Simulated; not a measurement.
**Geometry relaxation, with input and output: InP**

InP (Fm-3m, 2 atoms in the cell), computed with DFT, PBE, PAW with the program's default frozen-core files, scalar-relativistic, no spin polarisation.

The structure was built on a prototype by a generator; it need not be a known phase. Its volume is 0.86 times that of the source entry. It belongs to a series of runs on one base structure; here: rocksalt relaxed under pressure, PAW files.

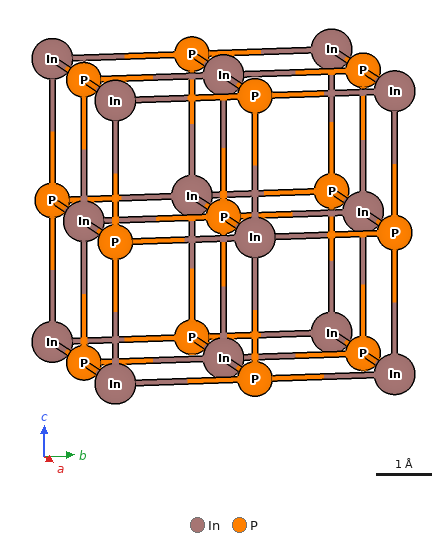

**Figure 1.** The starting structure (ball-and-stick view of the cell 4 times as large as that of the calculation, set on its symmetry axes, seen slightly off an axis).

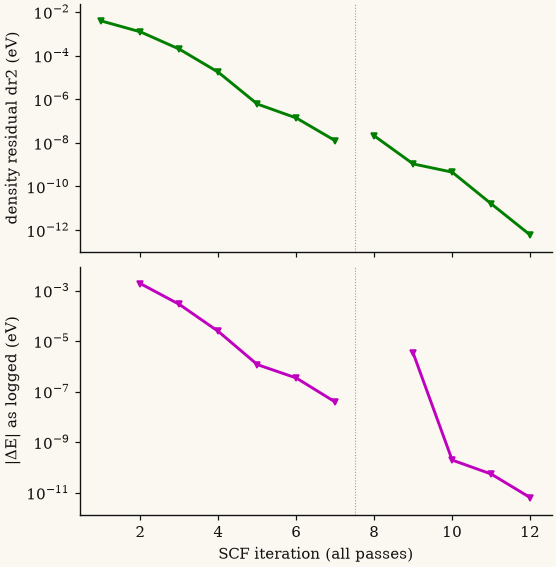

**Figure 2.** Convergence of the self-consistent field: density residual dr2 and size of the energy change against the SCF iteration. The dotted lines part the SCF passes of the relaxation: geometry steps, rejected trials and re-solves on a re-selected basis. The passes take 7 and 5 iterations.

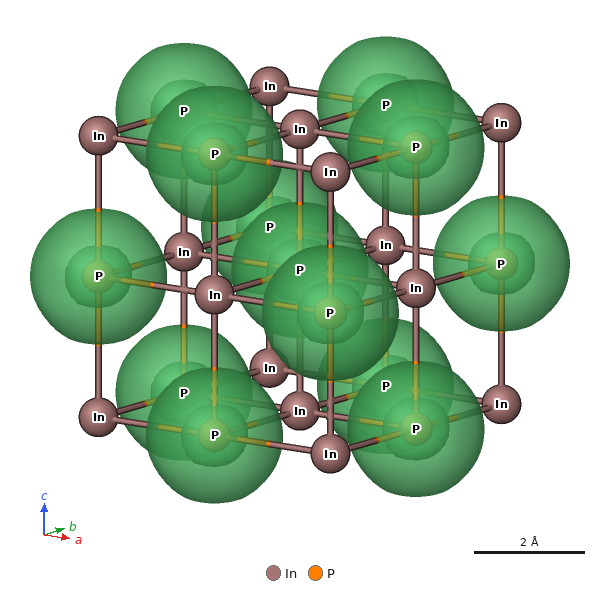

**Figure 3.** Isosurface of the electron localisation function at 0.6 (green), seen at an oblique angle. Core shells and regions of very low density are left out. Sticks mark near contacts. The outline is the cell set on symmetry axes. Along the contacts the grid gives the following. In–P (2.63 Å): the ELF is about 0.45 at the midpoint. The fields are those of the smooth PAW valence density.

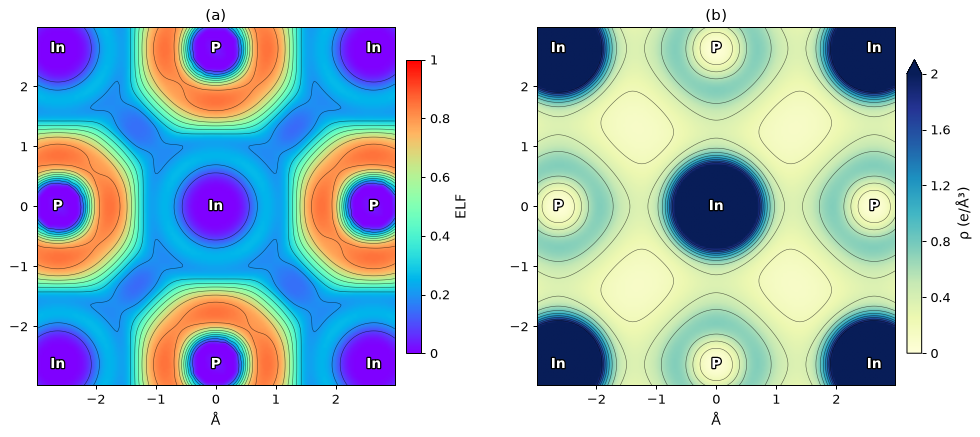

**Figure 4.** (a) electron localisation function; (b) valence pseudo-density on the (001) plane of the conventional cell. The section cuts through In and P sites. In–P (2.63 Å): ρ is about 0.37 e/Å³ halfway; the ELF is about 0.45 at the midpoint. Away from the nuclei the density in this plane falls to 0.11 e/Å³ at its lowest.

The input that produced these results follows, with the program's output.

Input file
```yaml
crystal:
  lattice:
    - [0.0, 2.6338317032, 2.6338317032]
    - [2.6338317032, 0.0, 2.6338317032]
    - [2.6338317032, 2.6338317032, 0.0]
  atoms:
    - { symbol: In, position: [0.0, 0.0, 0.0] }
    - { symbol: P, position: [0.5, 0.5, 0.5] }
kpoints:
  mp_grid: { grid: [14, 14, 14] }
scf:
  occupations: { method: fermi_dirac, width: 0.05 }
hamiltonian:
  xc: pbe
  pseudopotentials: { kind: paw }
output:
  forces: true
  stress: true
  eigenvalues: true
  write_density: true
  write_potential: true
  elf: true
  volumetric_format: npy
relax:
  f_tol: 0.005
  max_steps: 40
  cell: { p_target: 16.0, stress_tol: 0.03 }
```

Launched with:
```bash
dft run input.yaml --threads 1 --pin off --max-ram 3584MiB --backend cpu --events-out ev --progress --plain --runs-dir out
```

The program's output
```
Engine: dft, x86_64-unknown-linux-gnu
Pseudopotentials: kind: paw
Pseudopotential: In, paw, valence charge 13, recommended cutoff 420 eV (normal), In.paw
Pseudopotential: P, paw, valence charge 5, recommended cutoff 420 eV (normal), P.paw
Functional definition: PBE
  parameter kappa = 0.804
  parameter beta = 0.06672455060314922
  exchange = pbe_x(kappa = kappa, mu = beta*pi^2/3)
  correlation = pbe_c(beta = beta)
Crystal: 2 atoms, lattice volume = 36.542 Å³
Basis set: ecut = 420 eV, 725 PW (Γ), exchange–correlation on 50×50×50 points (8 copies of the dense FFT grid, shifted against one another)
Bands: 13, of which v1, the nominal top of the filled ones, is band 9 counted from 1 (8 counted from 0)
Symmetry: 48 space group operations
Space group: Fm-3m (ITA 225), of the structure as read, at distance tolerance 3.3e-5 Å
k-points: 104 of 2744
Non-local potential: In, projectors of the file, l = 0: 2, l = 1: 2, l = 2: 2, l = 3: 2
Non-local potential: P, projectors of the file, l = 0: 2, l = 1: 2, l = 2: 2
PAW form: soft (Blöchl's): semilocal exchange-correlation on the pseudo side does not see the compensation charge
PAW one-centre angular grid: In, 590 points (default); XC on 64 Gauss nodes
PAW one-centre angular grid: P, 110 points (default); XC on 64 Gauss nodes
Initial density: superposition of atomic densities (neutral atoms: chi_scale 0, normalization atom), corrected by the library's trained network
Initial wavefunctions: pseudopotential atomic-orbital guess
Functional: x = pbe(κ = 0.804, μ = 0.2195149727645171), c = pbe(β = 0.06672455060314922)
SCF iter   1: F=—  HF=-6353.264759 eV  |F-HF|=—  |Δ(HF+E_count)|=         —  Δρ=2.41e-3  dr2=3.83e-3  ethr=1.77e-3  ⟨swp⟩=6.2  Hψ=8976  notcnv=0
preconditioner: auto → Kerker (q_TF=auto, 2.425 Å⁻¹)  [metal: Δε(μ)=0.027 eV  Ē_g=15.485 eV  σ=0.050 eV  W_gap=0.13  n_scr=14 (ndim 8)  ℏωp=26.1 eV  f_vac=0.000  D(μ)=0.98/eV (n_scr^D=8)]
SCF iter   2: F=—  HF=-6353.262882 eV  |F-HF|=—  |Δ(HF+E_count)|=   1.88e-3  Δρ=1.72e-3  dr2=1.22e-3  ethr=2.13e-5  ⟨swp⟩=2.1  Hψ=3089  notcnv=0
SCF iter   3: F=—  HF=-6353.262600 eV  |F-HF|=—  |Δ(HF+E_count)|=   2.83e-4  Δρ=5.83e-4  dr2=1.96e-4  ethr=6.78e-6  ⟨swp⟩=2.1  Hψ=2300  notcnv=0
SCF iter   4: F=—  HF=-6353.262576 eV  |F-HF|=—  |Δ(HF+E_count)|=   2.40e-5  Δρ=2.78e-4  dr2=1.71e-5  ethr=1.09e-6  ⟨swp⟩=2.1  Hψ=1770  notcnv=0
SCF iter   5: F=—  HF=-6353.262577 eV  |F-HF|=—  |Δ(HF+E_count)|=   1.17e-6  Δρ=3.85e-5  dr2=5.99e-7  ethr=9.52e-8  ⟨swp⟩=2.0  Hψ=2182  notcnv=0
SCF iter   6: F=—  HF=-6353.262577 eV  |F-HF|=—  |Δ(HF+E_count)|=   3.45e-7  Δρ=2.20e-5  dr2=1.38e-7  ethr=5.56e-10  ⟨swp⟩=11.4  Hψ=10248  notcnv=0
SCF iter   7: F=-6353.262577 eV  HF=-6353.262577 eV  |F-HF|=1.16e-8  |Δ(HF+E_count)|=   3.85e-8  Δρ=6.59e-6  dr2=1.25e-8  ethr=5.56e-10  ⟨swp⟩=8.0  Hψ=8108  notcnv=0
SCF 1 converged in 7 iterations: F = -6353.262577 eV  dr2 = 1.25e-8
  greatest PAW one-centre occupation: 0.981 electrons in one spin orbital (limit 2), on the In atom at site 0 (counted from 0), in its partial waves of l = 2
relax step   1: F+E_penalty+E_count = -6353.26257701 eV  Δ(F+E_penalty+E_count) = +0.000e0 eV  max|allowed force component| = 2.268e-30 eV/Å  Δτ_max = 0.0000 Å  P = +16.029 GPa  Ω = 36.542 Å³  (7 SCF iters, dr2 threshold 1.00e-7 eV, accepted)
Initial density: handed on by an earlier stage of this run
Initial wavefunctions: pseudopotential atomic-orbital guess (no wavefunctions were taken with the density)
iter 1 solved again at ethr=2.09e-6 eV; its pass at ethr=3.10e-3 eV (dr2=3.76e-4 eV) is discarded
SCF iter   1: F=—  HF=-6353.262580 eV  |F-HF|=—  |Δ(HF+E_count)|=         —  Δρ=9.24e-6  dr2=2.09e-8  ethr=2.09e-6  ⟨swp⟩=2.6  Hψ=12126  notcnv=0
eigensolver tolerance schedule: the retry pair's looser diagonalisation over-reported the residual by 17979.74 of it (diagonalisation noise at an unbounded share of the residual, at the tolerance the schedule requests for it); recorded, not acted on — ethr = c·dr2/N_el stays at c = 1.0e-1
preconditioner: auto → Kerker (q_TF=auto, 2.425 Å⁻¹)  [metal: Δε(μ)=0.032 eV  Ē_g=15.467 eV  σ=0.050 eV  W_gap=0.16  n_scr=14 (ndim 8)  ℏωp=26.1 eV  f_vac=0.000  D(μ)=0.96/eV (n_scr^D=8)]
SCF iter   2: F=—  HF=-6353.262577 eV  |F-HF|=—  |Δ(HF+E_count)|=   3.31e-6  Δρ=1.73e-6  dr2=1.08e-9  ethr=1.16e-10  ⟨swp⟩=3.7  Hψ=3284  notcnv=0
SCF iter   3: F=—  HF=-6353.262577 eV  |F-HF|=—  |Δ(HF+E_count)|=  1.94e-10  Δρ=1.08e-6  dr2=4.55e-10  ethr=6.02e-12  ⟨swp⟩=1.3  Hψ=1402  notcnv=0
SCF iter   4: F=—  HF=-6353.262577 eV  |F-HF|=—  |Δ(HF+E_count)|=  5.46e-11  Δρ=2.02e-7  dr2=1.62e-11  ethr=2.53e-12  ⟨swp⟩=2.3  Hψ=2326  notcnv=0
SCF iter   5: F=-6353.262577 eV  HF=-6353.262577 eV  |F-HF|=9.09e-13  |Δ(HF+E_count)|=  6.37e-12  Δρ=4.49e-8  dr2=6.04e-13  ethr=1.00e-12  ⟨swp⟩=7.1  Hψ=6894  notcnv=0
SCF 2 converged in 5 iterations: F = -6353.262577 eV  dr2 = 6.04e-13
relax step   2: F+E_penalty+E_count = -6353.26257702 eV  Δ(F+E_penalty+E_count) = -6.077e-9 eV  max|allowed force component| = 2.399e-30 eV/Å  Δτ_max = 0.0000 Å  P = +16.030 GPa  Ω = 36.542 Å³  stress off target by 2.95e-2 GPa  SCF on the basis re-selected at this cell (its energy is not comparable with the rows above)  (5 SCF iters)
basis re-selected at this cell: Δ(F+E_penalty+E_count) = -6.077e-9 eV, ΔP = +0.000 GPa vs the last step (what re-selecting the basis moved, of the pressure what is left beyond the Pulay correction that the steps carried, after the strain that the cell walked since its last selection, with what the two solves' SCF thresholds leave and, on support functions, any second-order correction that the steps lacked; it is no measure of the basis error at this ecutwfc). This SCF's stress stands 2.95e-2 GPa from its target on what of the cell is left free (relax.cell.stress_tol is 3.00e-2 GPa) and its largest allowed force component is 2.40e-30 eV/Å (relax.f_tol is 5.00e-3 eV/Å): within both
SCF converged after 5 iterations
Free energy (F): -6353.262577 eV
Harris-Foulkes:  -6353.262577 eV  (|F-HF|=9.09e-13)
Internal energy: -6353.254593 eV  (E = F + TS)
E sigma→0 (E₀):  -6353.258585 eV
Entropy (-TS):   -0.007984 eV (-3.992 meV/atom)
Fermi energy:    11.499370 eV
--- Per-component energies (eV) ---
  E_band       = 22.084917
  E_kinetic    = 317.569189
  E_local      = -1097.017000  (includes V_loc(G=0)·N_el)
  E_nonlocal   = 402.420931
  E_hartree    = 436.993100
  E_xc         = -278.600729
  E_vxc        = -162.631991  (∫ρ·V_xc dr)
  E_paw        = -4725.277492  (= ΣΔE_a)
  E_vpaw       = -312.242436  (= ΣTr[D̂ρ^β])
  E_aug_tail   = 0.000028  (compensation charges beyond the density's cutoff)
  E_ewald      = -1409.342620
  E_smearing   = -0.007984  (= −TS)
  E_closure    = -0.000000  (closes the sum)
  Σ components = -6353.262577   (vs F -6353.262577, Δ=0.00e0)
--- Forces (eV/Å), atoms counted from 1 ---
  atom   1  In    -0.00000000    -0.00000000     0.00000000
  atom   2  P      0.00000000    -0.00000000     0.00000000
  max |Σ_I F_I| component: 3.09e-30 eV/Å
--- Stress (GPa, compression-positive) ---
       16.029506       0.000000      -0.000000
       -0.000000      16.029506       0.000000
       -0.000000       0.000000      16.029506
  P = ⅓ Tr σ = 16.0295 GPa (160.295 kbar)
--- Band table (eV; the first three rows and the last of 104) ---
  k-point 0: bands = ["-2.9408", "-2.9408", "-2.9103", "-2.9103", "-2.9103", "-1.7191", "11.1047", "11.1047", "11.1047", "13.3687", "18.6144", "18.6144", "18.6144"]
  k-point 1: bands = ["-2.9448", "-2.9448", "-2.9111", "-2.9051", "-2.9051", "-1.6441", "10.4419", "11.1198", "11.1198", "13.9092", "18.1730", "18.6222", "18.6222"]
  k-point 2: bands = ["-2.9586", "-2.9586", "-2.9142", "-2.8876", "-2.8876", "-1.4199", "9.2033", "11.1675", "11.1675", "14.6809", "17.6302", "18.1844", "18.1844"]
  k-point 103: bands = ["-3.3453", "-2.9468", "-2.9073", "-2.8453", "-2.7251", "2.5654", "6.3559", "6.5183", "7.1606", "14.0122", "17.0365", "17.5976", "19.0988"]
--- Relaxed structure (1 steps of the walk, 1 accepted, 1 SCFs on fresh bases) ---
  F+E_penalty+E_count = -6353.26257702 eV   max|allowed force component| = 2.399e-30 eV/Å   (the final SCF, on the basis selected at the relaxed cell)
  cell:  # Å, volume = 36.5421 Å³
    - [0.0, 2.6338317032, 2.6338317032]
    - [2.6338317032, 0.0, 2.6338317032]
    - [2.6338317032, 2.6338317032, 0.0]
  atoms:
    - { symbol: In, position: [0.0, 0.0, 0.0] }
    - { symbol: P, position: [0.5, 0.5, 0.5] }
```

File rho_z.tsv
```
# z_ang	rho[e/angstrom^3]
# format = dft-planar-average/11
# lattice	0.000000000	2.633831703	2.633831703
# lattice	2.633831703	0.000000000	2.633831703
# lattice	2.633831703	2.633831703	0.000000000
# sites	2
# site	49	0.000000000	0.000000000	0.000000000
# site	15	2.633831703	2.633831703	2.633831703
0.000000	1.013656e0
0.148992	9.681056e-1
0.297984	8.479786e-1
0.446976	6.927079e-1
0.595968	5.439939e-1
0.744960	4.302021e-1
0.893952	3.605559e-1
1.042944	3.270999e-1
1.191936	3.130846e-1
1.340928	3.041814e-1
1.489920	2.948652e-1
1.638912	2.863450e-1
1.787904	2.813255e-1
1.936896	2.813255e-1
2.085888	2.863450e-1
2.234880	2.948652e-1
2.383872	3.041814e-1
2.532864	3.130846e-1
2.681856	3.270999e-1
2.830848	3.605559e-1
2.979840	4.302021e-1
3.128832	5.439939e-1
3.277824	6.927079e-1
3.426816	8.479786e-1
3.575808	9.681056e-1
```

File v_z.tsv
```
# z_ang	v_es[eV]	v_tot[eV]
# format = dft-planar-average/11
# xc	pbe
# density_cutoff_ev	1680
# datasets	In=:simpson_from_first_knot:soft	P=:simpson_from_first_knot:soft
# lattice	0.000000000	2.633831703	2.633831703
# lattice	2.633831703	0.000000000	2.633831703
# lattice	2.633831703	2.633831703	0.000000000
# sites	2
# site	49	0.000000000	0.000000000	0.000000000
# site	15	2.633831703	2.633831703	2.633831703
0.000000	2.751930e0	-9.419835e0
0.148992	2.889830e0	-9.232801e0
0.297984	3.306188e0	-8.669612e0
0.446976	3.988274e0	-7.747216e0
0.595968	4.872526e0	-6.553183e0
0.744960	5.819653e0	-5.267862e0
0.893952	6.545697e0	-4.234498e0
1.042944	6.727862e0	-3.848486e0
1.191936	6.232661e0	-4.264285e0
1.340928	5.230925e0	-5.288118e0
1.489920	4.150257e0	-6.471478e0
1.638912	3.323459e0	-7.426676e0
1.787904	2.887667e0	-7.943004e0
1.936896	2.887667e0	-7.943004e0
2.085888	3.323459e0	-7.426676e0
2.234880	4.150257e0	-6.471478e0
2.383872	5.230925e0	-5.288118e0
2.532864	6.232661e0	-4.264285e0
2.681856	6.727862e0	-3.848486e0
2.830848	6.545697e0	-4.234498e0
2.979840	5.819653e0	-5.267862e0
3.128832	4.872526e0	-6.553183e0
3.277824	3.988274e0	-7.747216e0
3.426816	3.306188e0	-8.669612e0
3.575808	2.889830e0	-9.232801e0
```

Trajectory as extended XYZ (Å, eV, eV/Å), 2 frames, from step=1 to step=2
```
2
Lattice="0.0000 2.6338 2.6338 2.6338 0.0000 2.6338 2.6338 2.6338 0.0000" Properties=species:S:1:pos:R:3:forces:R:3 step=1 energy=-6353.26258 pressure_GPa=16.03
In    0.0000    0.0000    0.0000    0.0000   0.0000   0.0000
P     2.6338    2.6338    2.6338    0.0000   0.0000   0.0000
2
Lattice="0.0000 2.6338 2.6338 2.6338 0.0000 2.6338 2.6338 2.6338 0.0000" Properties=species:S:1:pos:R:3:forces:R:3 step=2 energy=-6353.26258 pressure_GPa=16.03
In    0.0000    0.0000    0.0000    0.0000   0.0000   0.0000
P     2.6338    2.6338    2.6338    0.0000   0.0000   0.0000
```

Key numbers

| quantity | value |
| --- | --- |
| outcome | converged |
| space group (tolerance 0.01 Å) | Fm-3m (225) |
| electrons treated | 18 |
| free energy | −6353.2626 eV |
| Fermi energy | 11.499 eV |
| pressure | 16.03 GPa |
| final volume | 36.54 Å³ |
| largest force (length of the vector) at the end | under 0.001 eV/Å |
| final cell | a = 3.725 Å, b = 3.725 Å, c = 3.725 Å, α = 60.00°, β = 60.00°, γ = 60.00° |
| hardware | 1 thread of Intel Xeon (Granite Rapids), 64 GiB of memory available, shared host |
| wall time | 4.1 s |
| peak memory | 0.41 GiB |

The cell was relaxed to the target pressure of the input; what is minimised is then the enthalpy E + pV.
